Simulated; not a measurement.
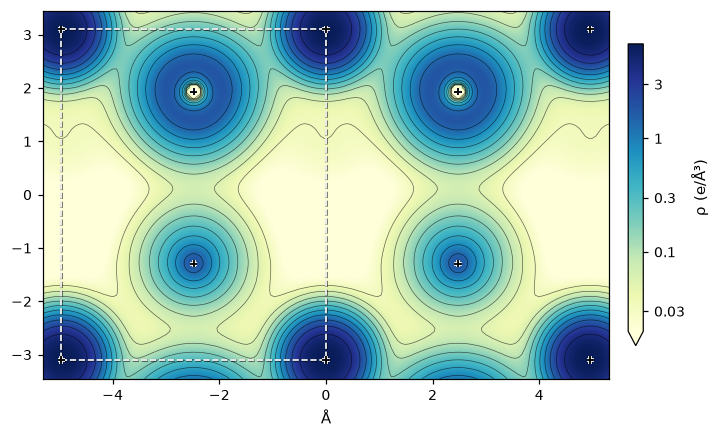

The valence electron density on a plane through atoms (crosses mark nuclei in the plane).

Computed with an electronic-structure code, DFT, r2SCAN+rVV10, plane waves, PAW.

Candidates:
A. InGaAs$_{2}$, a = 5.50 Å, b = 5.50 Å, c = 10.97 Å, α = 90.00°, β = 90.00°, γ = 90.00°. Space group I4₁/amd; a structure from a database of computed crystals, not necessarily the ambient phase; started from the MgZrN2-141 prototype, which need not be the ambient phase.
B. CaHCl, a = 3.90 Å, b = 4.96 Å, c = 6.20 Å, α = 90.00°, β = 90.00°, γ = 90.00°. Space group Pmmn; a structure from a database of computed crystals, not necessarily the ambient phase; started from the AlClO-59 prototype, which need not be the ambient phase.
C. K$_{2}$PtCl$_{4}$, a = 6.93 Å, b = 6.93 Å, c = 8.15 Å, α = 90.00°, β = 90.00°, γ = 90.00°. Space group I4/mmm; a structure from a database of computed crystals, not necessarily the ambient phase; started from the Cu2HgI4-121 prototype, which need not be the ambient phase.

Which system is this?

Candidate B: CaHCl on the (100) plane of the conventional cell, which holds Ca, H and Cl. Ca–Cl (2.74 Å): the density is about 0.21 e/Å³ at the midpoint.

Wall times: r2SCAN+rVV10 single point (2 runs, 6 to 7 atoms), 15 to 34 s each on 2 to 4 threads of Arm Neoverse V1; r2SCAN+rVV10 relaxation (8 atoms), 56 s on 4 threads of Arm Neoverse V2. The times give a sense of scale, and aren't a controlled comparison. The hosts were shared with other jobs. The program was a development build.
